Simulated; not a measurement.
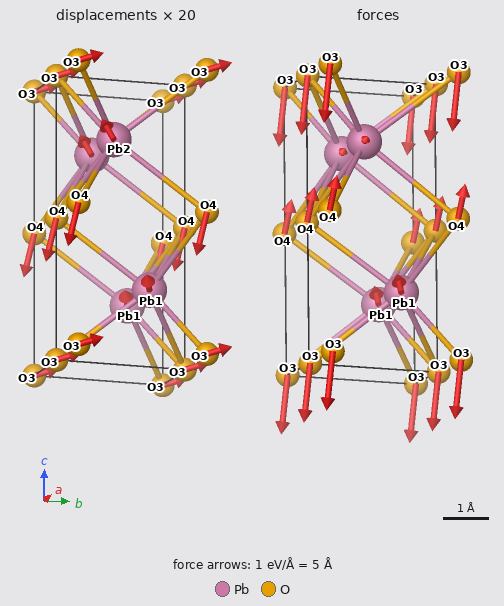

Left: crystalline PbO (built on the antiNiAs type), with red arrows for the displacements applied to it (without the part that the change of the cell carries along). Right: the displaced structure with the computed forces. Besides, the cell is strained by +3.3 % along [3 1 −2], −1.6 % along [2 0 1], none along the third axis (volume +1.6 %). The picture is a ball-and-stick view of the cell of the calculation, repeated 2 × 1 × 1 with one cell outlined, seen from a free direction.

Level of theory: DFT PBE, scalar-relativistic, plane waves, PAW. (plane-wave cutoff 420 eV; k-point mesh 10 × 10 × 6; occupations gaussian; smearing width 0.05 eV; no spin polarisation)

Question: Where do the forces point?

Answer: Atoms are displaced by up to 0.05 Å (root mean square over those that move 0.04 Å) relative to the cell: O4 0.05 Å along [−1 −1 −2], Pb2 0.03 Å along [−2 −1 1]. No relaxation follows. Some distances before and after: O–Pb 2.624 → 2.525 to 2.735 Å. The space group (tolerance 0.01 Å) goes from P6_3/mmc (No. 194) to P1 (No. 1). It costs 6.1 meV per atom. Pressure: 0.0 GPa before, −1.2 GPa after. The principal stresses (compression positive) are −0.3 GPa along [3 −2 1], −0.7 GPa roughly along [2 3 1], −2.7 GPa along [2 1 −2]. The largest force is 0.27 eV/Å, on O3, roughly along −c. The forces point partly back along the displacements (cosine −0.47).

Wall time of the runs with 4 atoms in the input: PBE single point, 17 s; PBE cell relaxation, 31 s. They ran on 2 threads of Arm Neoverse V2. Launch command: `dft run input.yaml --threads 2 --pin off --max-ram 2662MiB --backend cpu --events-out ev --progress --plain --runs-dir out`. This isn't a like-for-like benchmark. The hosts were shared with other jobs. The program was a development build.
